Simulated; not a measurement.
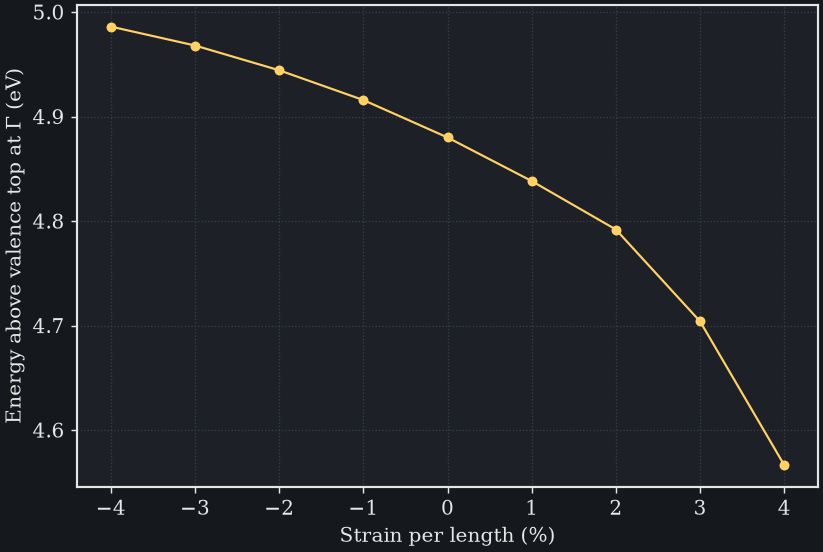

Lowest conduction level at Γ, counted from the valence-band top at Γ.

System: wurtzite AlN, space group P6_3mc (No. 186), 4 atoms in the cell, relaxed with r2SCAN; unstrained, a = 3.107 Å, c = 4.979 Å (hexagonal axes). The cell is strained along z with the other two lengths held, and the atoms are relaxed again with r2SCAN. Points keep the names and reduced coordinates of the unstrained primitive cell. Level of theory: r2SCAN, built-in PAW set, no spin polarisation, no spin-orbit coupling, 12×12×6 k mesh, 500 eV cutoff.

Q: How does this level move from −4 % to +4 %?

A: Γ falls by 0.42 eV.

The values:
```
strain  Γ (eV)
  −4 %    4.99
  −3 %    4.97
  −2 %    4.94
  −1 %    4.92
   0 %    4.88
  +1 %    4.84
  +2 %    4.79
  +3 %    4.70
  +4 %    4.57
```

The valence top at Γ is single at −4 % and twofold at +4 %, so the reference level changes its character along the series. The PAW data sets were made with another functional. LDA, GGA and most meta-GGA functionals understate gaps. K, L and M are left out: the lowest level there has a kink along the series, as when two levels cross.

Time and hardware: 9 timed runs behind this (r2SCAN single point; inputs of 4 atoms) took 3.2 to 5.1 s of wall time each (median 3.5 s), on 2 threads of various AMD EPYC and Intel Xeon processors. The hosts were shared, so the times are rough. The program was a development build.
